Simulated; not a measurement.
InGa3P4

```cif
data_structure
_symmetry_space_group_name_H-M 'P 1'
_symmetry_Int_Tables_number 1
_cell_length_a 5.5670
_cell_length_b 5.5670
_cell_length_c 11.1114
_cell_angle_alpha 90.000
_cell_angle_beta 90.000
_cell_angle_gamma 90.000
_cell_volume 344.35
loop_
_atom_site_label
_atom_site_type_symbol
_atom_site_fract_x
_atom_site_fract_y
_atom_site_fract_z
_atom_site_occupancy
Ga1 Ga 0.00000 0.50000 0.25000 1
Ga2 Ga 0.50000 0.00000 0.75000 1
P1 P 0.23663 0.76337 0.36978 1
P2 P 0.73663 0.26337 0.86978 1
Ga3 Ga 0.00000 0.00000 0.50000 1
Ga4 Ga 0.50000 0.50000 0.00000 1
P3 P 0.23663 0.23663 0.63022 1
P4 P 0.73663 0.73663 0.13022 1
Ga5 Ga 0.50000 0.00000 0.25000 1
Ga6 Ga 0.00000 0.50000 0.75000 1
P5 P 0.76337 0.23663 0.36978 1
P6 P 0.26337 0.73663 0.86978 1
In1 In 0.00000 0.00000 0.00000 1
In2 In 0.50000 0.50000 0.50000 1
P7 P 0.26337 0.26337 0.13022 1
P8 P 0.76337 0.76337 0.63022 1
```

Space group I-42m; started from the ordered alloy on zincblende lattice prototype, which need not be the ambient phase; computed pressure about 2 GPa in this cell.

Theory: DFT, PBE, plane waves, PAW.

What will maps of the valence pseudo-density and electron localisation function show?

Ga–P (2.36 Å): ρ is about 0.55 e/Å³ halfway; the ELF peaks at about 0.90 in the valence shell of P, 0.9 Å from its nucleus, and is about 0.75 at the midpoint.
In–P (2.53 Å): the density is about 0.47 e/Å³ at the midpoint; the ELF peaks at about 0.90 in the valence shell of P, 0.8 Å from its nucleus, and is about 0.55 at the midpoint.

Does the calculation make it a metal, or give it a gap?

It is gapped, with a Kohn–Sham gap of 1.3 eV at the computed k-points, an upper bound to the gap of this method.

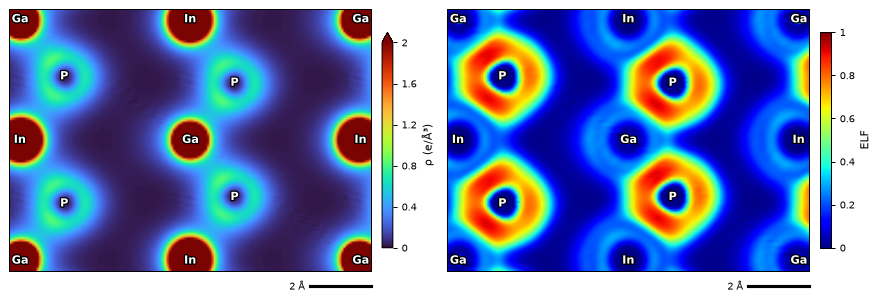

Computed valence pseudo-density and electron localisation function on the (11̄0) plane of the conventional cell, in this order. 

Core electrons are frozen (PAW), and the valence fields are smoothed inside the atomic spheres.

Run time: the PBE band structure behind this (8 atoms in its input) took 5.1 s (wall time) on 4 threads of AMD EPYC 9R45 (Zen 5), with a peak memory of 0.88 GiB. The command was `dft run input.yaml --threads 4 --pin off --max-ram 6451MiB --backend cpu --events-out ev --progress --plain --runs-dir out`. The host was shared, and the program was a development build.
